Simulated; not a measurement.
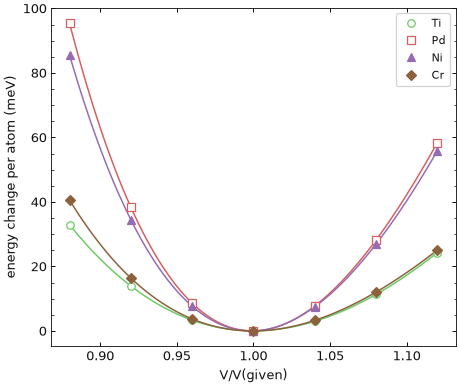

Plotted: energy change per atom against V/V(given), with one curve for each element, for Cr, Ni, Pd and Ti (all in space group Fd-3m (No. 227)).

Method: plane-wave DFT, scalar-relativistic PAW made under PBE with cores redone for the functional, no dispersion; the given relaxed cell is scaled uniformly, energy at zero smearing counts from the unscaled cell, pressure at the given Fermi-Dirac smearing is positive in compression. Level: PBE, spin-polarised.

| setting | value |
| --- | --- |
| wave cutoff | 420 eV |
| smearing width | 0.05 eV |

Settings that differ: Ti: k mesh 10×10×10; Pd: k mesh 15×15×15; Ni: k mesh 17×17×17; Cr: k mesh 17×17×17; V(given) differs: Ti 27.42 Å³/atom, Pd 24.50 Å³/atom, Ni 16.58 Å³/atom, Cr 19.65 Å³/atom.

Order the curves by fitted bulk modulus, smallest first.

Ti 22.8, Cr 35.6, Pd 66.8, Ni 91.6 GPa.

Note: search for a lower magnetic state is off (Ti).

Timing: 28 timed runs behind this (PBE equation of state; inputs of 2 atoms) took 3.1 to 96 s of wall time each (median 24 s), on 1 to 2 threads of Arm Neoverse V1 (where recorded). Some hosts were shared, so the times are rough. The program was a development build.
